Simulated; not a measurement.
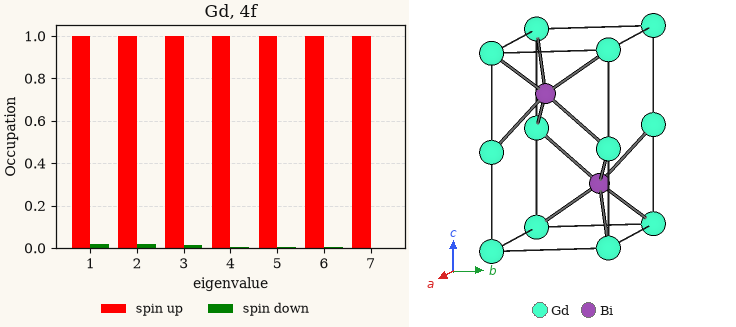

Eigenvalues of the local occupation matrix of the f shell (Löwdin-orthogonalised atomic projectors). The structure is drawn too.

System: GdBi, space group P6_3/mmc (No. 194), 4 atoms in the cell, NiAs type.

Computed with an electronic-structure code: DFT r2SCAN, scalar-relativistic, plane waves, PAW, spin-polarised, 8×8×6 k mesh, 500 eV cutoff.

Question: How many states of the shell are filled, counting eigenvalues over 0.6?

Answer: Counting eigenvalues over 0.6 as filled, Gd has 7 filled f states (f⁷), 7 up and 0 down; the eigenvalues sum to 7.1.

The structure was built from a prototype or by substitution, so it need not be a known phase. Spin-orbit coupling is left out, which matters for Bi and Gd. Open shells can settle in several states, and this one need not be the lowest.

Run time: the r2SCAN single point behind this (4 atoms in its input) needed 1.8 min of wall time on 2 threads of Arm Neoverse N1, with a peak memory of 1.1 GiB. The host was shared, and the program was a development build.
